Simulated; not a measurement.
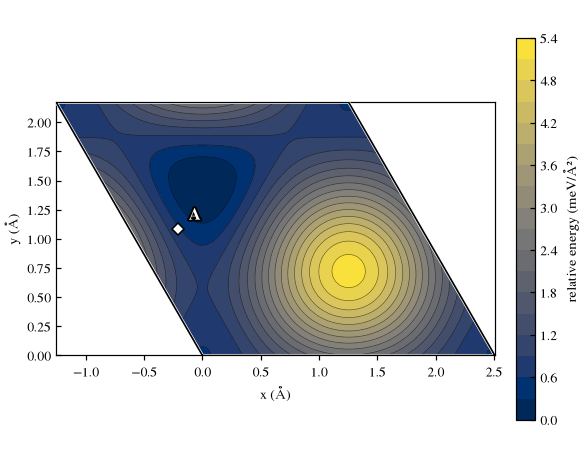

A bilayer of two BN sheets of the honeycomb type, the upper one turned by 180 degrees about the normal (4 atoms in the cell). The upper layer of a bilayer is slid over the lower one; relaxed at each slide: nothing; the origin of the map has B3 above B1; the distance between the facing planes is held at 3.33 Å. Places are given modulo a cell vector. The map is drawn in real space over the plane of the slide. The scan uses a 6 × 6 grid; 10 points were computed and 26 follow by symmetry. All energies are given in meV/Å² relative to the lowest grid point. At a held distance the lowest stacking need not be the one that binds best once the distance relaxes. All numbers below come from DFT PBE+D3(BJ), scalar-relativistic, plane waves, PAW. Settings: cutoff 420 eV, k-mesh 12×12×1, gaussian smearing 0.05 eV, no spin polarisation.

In the figure: filled contours, the outline of one cell of the plane, the point A. Between grid points the surface is interpolated.

> Is A at rest? If not, where is it pushed?

A, at (1/6, 3/6) of the cell vectors, is not a stationary point. The computed force is 0.017 eV/Å in the plane, pointing up and right in the picture (components 0.014 and 0.010 eV/Å, for the cell of 5.45 Å², or 3.1 meV/Å² for each Å).

PAW datasets: the set soft_1.

Run time: a run of the calculation behind this (4 atoms in its input) took 68 s (wall time) on one thread of Arm Neoverse V2. Command: `dft run input.yaml --threads 1 --pin off --max-ram 3072MiB --backend cpu --events-out ev --progress --plain --runs-dir out`. The host was shared, and the program was a development build.
